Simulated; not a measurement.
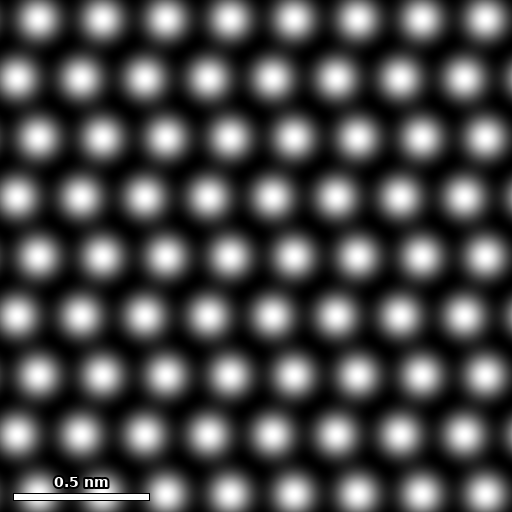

Dark-field STEM-like image of Rh (P6_3/mmc, No. 194). Simulated incoherent Z contrast: every atom adds Z^1.7 spread by a probe of 1.30 Å full width; channelling and multiple scattering are left out. Structure used: the geometry given to an electronic-structure calculation, possibly off equilibrium; the starting structure was generated, so it need not be a known form of this composition.

```cif
data_structure
_symmetry_space_group_name_H-M 'P6_3/mmc'
_symmetry_Int_Tables_number 194
_cell_length_a 2.7378
_cell_length_b 2.7378
_cell_length_c 4.4109
_cell_angle_alpha 90.000
_cell_angle_beta 90.000
_cell_angle_gamma 120.000
_cell_volume 28.63
loop_
_atom_site_label
_atom_site_type_symbol
_atom_site_symmetry_multiplicity
_atom_site_Wyckoff_symbol
_atom_site_fract_x
_atom_site_fract_y
_atom_site_fract_z
_atom_site_occupancy
Rh1 Rh 2 c 0.33333 0.66667 0.25000 1
```

Question: Which beam direction gives this image, [100], [311], [001] or [210]? (Directions equivalent by symmetry count as one.)

Answer: [100]. The projected cells are 2.37 × 4.41 Å, 90° for [100]; 1.62 × 2.09 Å, 93° for [311]; 2.74 × 2.74 Å, 120° for [001]; 1.37 × 2.21 Å, 90° for [210], and the image repeats as the [100] one does.

Timing: the run behind this (2 atoms in its input) needed 4.1 s (wall time) on 2 threads (processor not recorded). The program was a development build.
